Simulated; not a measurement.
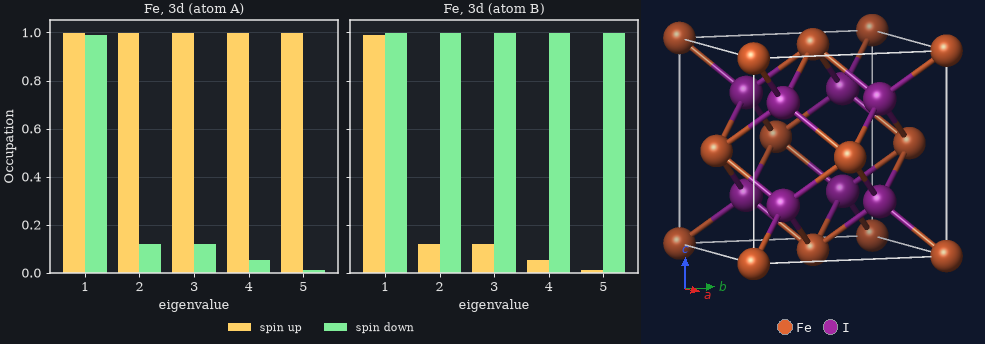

Describe the figure.

Eigenvalues of the local occupation matrix of the d shell, one panel for each unlike atom (Löwdin-orthogonalised atomic projectors). The structure is drawn too. System: FeI2, space group Fm-3m (No. 225), 6 atoms in the cell, fluorite type. Method: DFT LDA+U+J, scalar-relativistic, plane waves, PAW, U = 7 eV, J = 0.7 eV on Fe atom 1 d; U = 7 eV, J = 0.7 eV on Fe atom 4 d, spin-polarised, 5×5×5 k mesh, Gaussian smearing of 0.05 eV.

Counting eigenvalues over 0.6 as filled, Fe (atom A) has 6 filled d states (d⁶), 5 up and 1 down, high spin; the eigenvalues sum to 6.3; Fe (atom B) has 6 filled d states (d⁶), 1 up and 5 down, high spin; the eigenvalues sum to 6.3. The small eigenvalues come from mixing with neighbours' orbitals.

Start of the run: antiferromagnetic start, free. Such runs often end in metastable states, so this need not be the lowest one. The occupations of the open shells lower the symmetry of the state.

Run time: the run behind this (6 atoms in its input) took 45 s (wall time) on 4 threads of Arm Neoverse N1, with a peak memory of 1.1 GiB. Command: `dft run input.yaml --threads 4 --pin off --max-ram 6144MiB --backend cpu --events-out ev --progress --plain --runs-dir out`. The host was shared, and the program was a development build.
